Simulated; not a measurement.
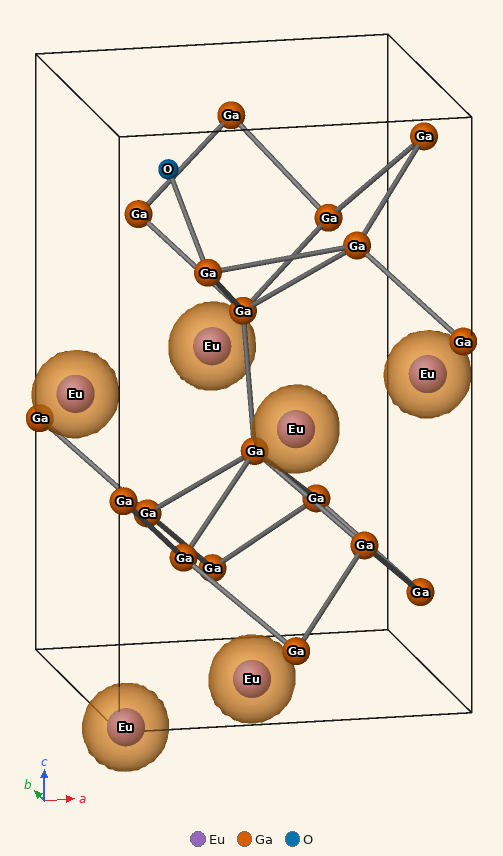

The picture shows: Eu4Ga16O (cell with a defect). Isosurfaces of the magnetisation density (up minus down) at +0.6 (orange) and −0.6 e/Å³ (purple), seen slightly off an axis. Sticks mark near contacts.

Built by placing these elements on a known structure type; no Hubbard U on the f states and no spin–orbit coupling; spin-polarised.

These are results of DFT PBE, scalar-relativistic, plane waves, PAW, not measurements.

Core electrons are frozen (PAW), and the valence fields are smoothed inside the atomic spheres.

```xyz
21
Lattice="4.4339 4.4339 0.0000 4.4339 -4.4339 0.0000 0.0000 0.0000 -10.6136" Properties=species:S:1:pos:R:3 pbc="T T T"
Eu    6.6459    2.1808   -5.2913
Eu    0.1288    0.0512   -0.0731
Eu    6.6459   -2.2049   -5.2322
Eu    4.2956    0.0515   -0.0727
Ga    2.2120   -0.0569   -2.6520
Ga    4.4207   -2.3330   -8.0297
Ga    6.6462   -0.0855   -2.7888
Ga    4.4380    2.1006   -8.0297
Ga    4.4463   -2.1662   -2.7105
Ga    2.2116    0.4380   -7.7922
Ga    4.4114    2.2680   -2.7106
Ga    6.6457    0.1620   -7.8219
Ga    4.3908   -0.1902   -6.5849
Ga    6.6459   -2.1995   -1.2765
Ga    4.4660    4.2435   -6.5852
Ga    6.6457    2.0319   -1.3881
Ga    6.6466    2.1031   -9.5192
Ga    4.4799   -4.3789   -4.1194
Ga    6.6461   -1.8165   -9.3970
Ga    4.3783    0.0549   -4.1191
O     2.2121   -0.3655   -9.5328
```

Which atoms carry the moments, and with what signs?

Answer. The spin density sits on Eu: +6.8 μB (×2) and +6.5 μB (×2) in one cell of 21 atoms: parallel moments (a ferromagnetic arrangement) in this solution. The cell of the calculation (21 atoms) carries 27.6 μB of net spin moment. Only one sign reaches the isovalue.

Time and hardware: the PBE relaxation behind this (21 atoms in its input) took 17 min on 8 threads of Arm Neoverse V2, with a peak memory of 4 GiB. The command was `dft run input.yaml --threads 8 --pin off --max-ram 14336MiB --backend cpu --events-out ev --progress --plain --runs-dir out`. The host was shared, and the program was a development build.
